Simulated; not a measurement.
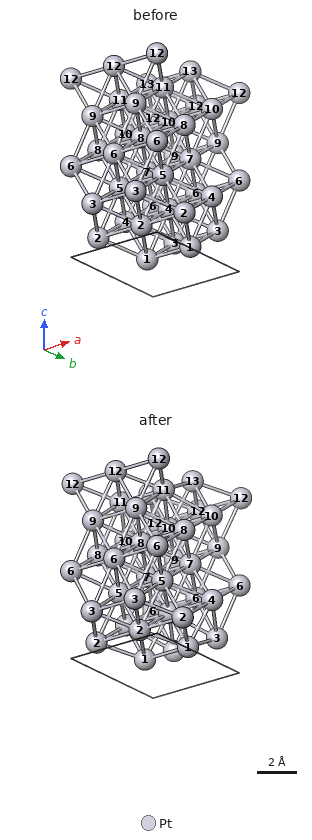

The structure of a slab of composition Pt (cut from the Fm-3m phase) before (top) and after (bottom) a relaxation, at one scale.

The picture is a ball-and-stick view of the 2 × 1 repeat of the cell, outlined in the plane, without the vacuum, seen from a free direction.

The slab is the (2 1 1) face of Pt.

Computed with an electronic-structure code, DFT PBE, scalar-relativistic, plane waves, PAW. Set-up: plane-wave cutoff 420 eV; k-point mesh 12 × 5 × 1; occupations gaussian; smearing width 0.1 eV; no spin polarisation; dipole correction; atoms relaxed in a fixed cell; force threshold 0.02 eV/Å; at most 60 steps.

**What changed between the two?**

The energy falls by 0.380 eV per cell of the calculation in 3 accepted moves (4 points after the start). The largest force component goes from 0.87 to 0.019 eV/Å. The line search rejected the trial step at point 3 of the run, counted from 0. The largest moves relative to the structure's centre, 0.28 Å, are those of Pt1 and Pt13. Pt1 goes at 43° to the normal (+c side). The lattice vectors keep their values. Near-neighbour distances that change, for instance: Pt10–Pt12 2.807 → 3.020 Å, Pt3–Pt6 2.807 → 2.965 Å, Pt11–Pt12 2.807 → 2.704 Å, Pt12–Pt13 2.807 → 2.708 Å.

The PBE relaxation behind this (13 atoms in its input) took 2.8 min on 8 threads of Arm Neoverse V2, with a peak memory of 3 GiB. The command was `dft run input.yaml --threads 8 --pin off --max-ram 15360MiB --backend cpu --events-out ev --progress --plain --runs-dir out`. The host was shared, and the program was a development build.
